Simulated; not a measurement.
# MgO: what the fields show

```
Mg O
1.0
     0.00000    2.62335    0.00000
     0.00000    0.00000    2.62335
     2.51737    0.00000    0.00000
Mg O
1 1
Cartesian
  0.0000 0.0000 0.0000
  1.2587 1.3117 1.3117
```

Space group P4/mmm; started from the CsCl prototype, which need not be the ambient phase; changed on purpose from its base cell (uniaxial x strain -4.0%); computed pressure about 14 GPa in this cell.

The calculation used an electronic-structure code, DFT, PBE, plane waves, PAW.

Core electrons are frozen (PAW), and the valence fields are smoothed inside the atomic spheres.

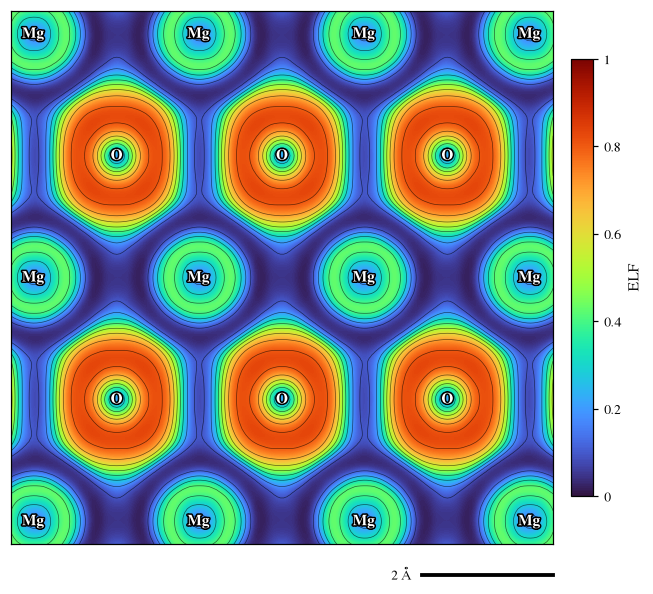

Figure 1. Electron localisation function on the (110) plane of the conventional cell.

> What do the fields say about this system?

- The plane passes through Mg and O nuclei.
- Mg–O (2.24 Å): the ELF peaks at about 0.85 in the valence shell of O, 0.6 Å from its nucleus, and is about 0.35 at the midpoint (an ionic contact with no shared pair).

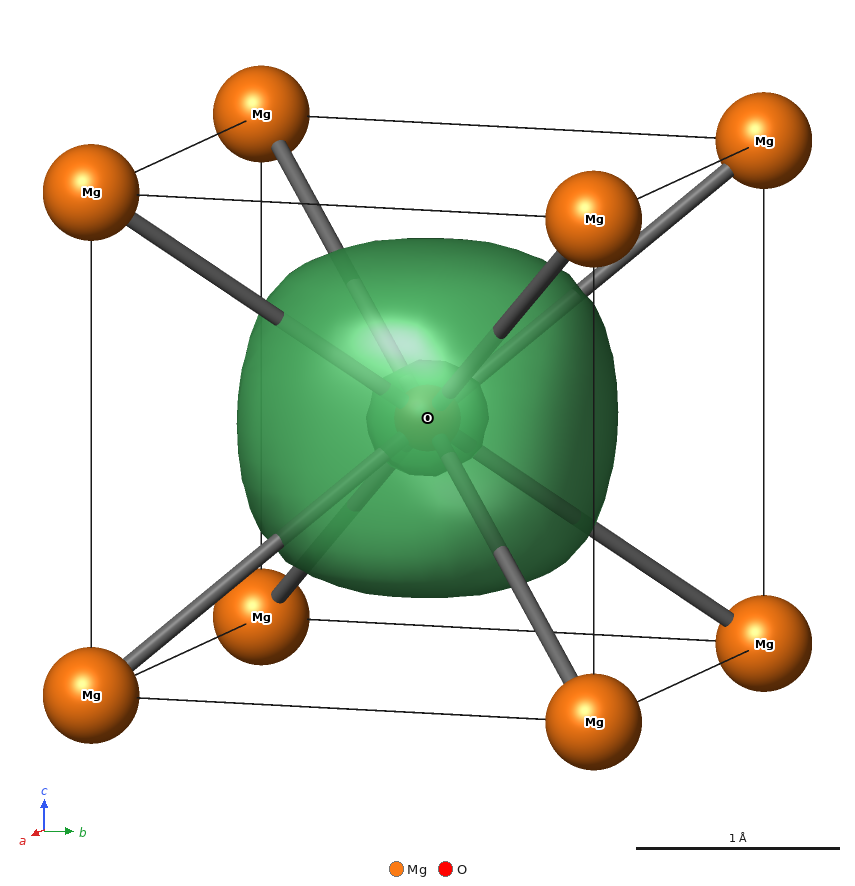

Figure 2. Isosurface of the electron localisation function at 0.6 (green), seen slightly off an axis. Only the valence region is drawn (cores and ρ < 0.01 e/Å³ removed). Sticks mark near contacts.

> Identify the bonds, lone pairs and shells in this picture.

At this value the surface marks out one region wrapped around O (its valence shell), counted in one cell of 2 atoms. Any copies at cell faces, edges or corners count once.

> Does the calculation give a band gap?

It is gapped, with a Kohn–Sham gap of 2.7 eV at the computed k-points, an upper bound to the gap of this method.

Timing: the PBE single point behind this (2 atoms in its input) needed 1.5 s (wall time) on 4 threads (processor not recorded). The command was `dft run input.yaml --threads 4 --pin off --max-ram 3686MiB --backend cpu --events-out ev --progress --plain --runs-dir out`. The program was a development build.
